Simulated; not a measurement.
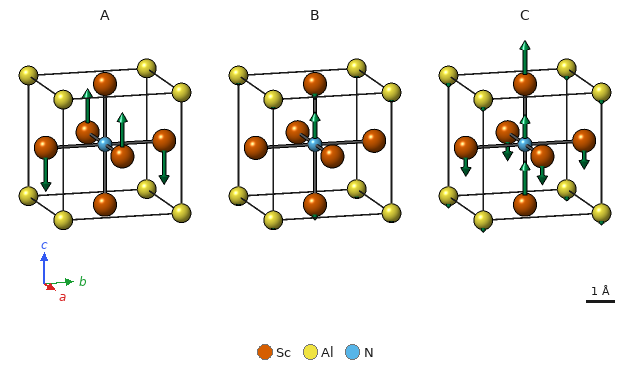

Three optical modes of crystalline Sc₃AlN (a generated structure) at the zone centre, in no order (one member of each degenerate set). The green arrows give the relative displacements of the atoms. The picture is a ball-and-stick view of the cell of the calculation, seen slightly off an axis.

The calculation used an electronic-structure code, DFT PBE, scalar-relativistic, plane waves, PAW. (plane-wave cutoff 420 eV; k-point mesh 8 × 8 × 8; occupations fermi dirac; smearing width 0.15 eV; no spin polarisation)

The frequencies depend somewhat on the k-mesh and the smearing.

Order them from the lowest to the highest frequency (imaginary ones first).

Answer. A (216 cm⁻¹), C (283 cm⁻¹), B (484 cm⁻¹). A, T₂u: The Al and N atoms stay at rest; all motion is along c; atoms of one kind move against one another, with no net shift of their sublattice; the N–Sc bond lengths don't change to first order, so for these it is a bending, tilting or sliding motion. C, T₁u: All motion is along c; it mainly bends the N–Sc bonds; the kinetic energy is shared as Sc 91 %, N 8 %, Al 1 %. B, T₁u: All motion is along c; it stretches the shortest N–Sc bonds (2.21 Å); the kinetic energy is shared as N 83 %, Sc 16 %, Al 1 %. The crystal is metallic in this run.

Timing: the PBE phonon run behind this took 76 s on 2 threads of Arm Neoverse V2, with a peak memory of 1.3 GiB. The command was `dft run input.yaml --threads 2 --pin off --max-ram 7168MiB --backend cpu --events-out ev --progress --plain --runs-dir out`. The host was shared, and the program was a development build.
